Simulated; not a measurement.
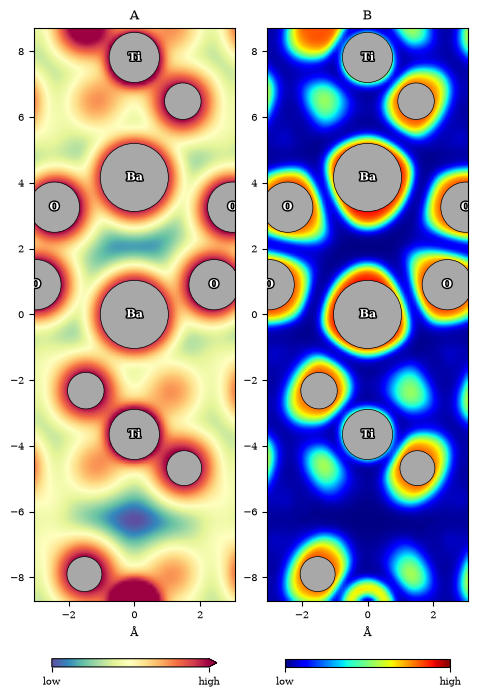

BaTiO$_{3}$: 2 fields on the (010) plane of the conventional cell, with unlabelled colour scales. Grey discs cover the atomic cores.

Space group R-3; a structure from a database of computed crystals, not necessarily the ambient phase; started from the CoNiO3-2 prototype, which need not be the ambient phase; computed without spin polarisation.

Level of theory: DFT, r2SCAN+rVV10, plane waves, PAW.

### Which field does each panel show? The fields are: electron localisation function and valence pseudo-density.

Panel A: valence pseudo-density. Panel B: electron localisation function. From the grid: Ba–O (2.59 Å): ρ is about 0.31 e/Å³ halfway; the ELF is about 0.15 at the midpoint; a closed-shell, largely ionic contact.

Timing: the r2SCAN+rVV10 single point behind this (10 atoms in its input) took 41 s of wall time on 4 threads of Arm Neoverse V1, with a peak memory of 1.3 GiB. The host was shared, so the time is rough. The program was a development build.
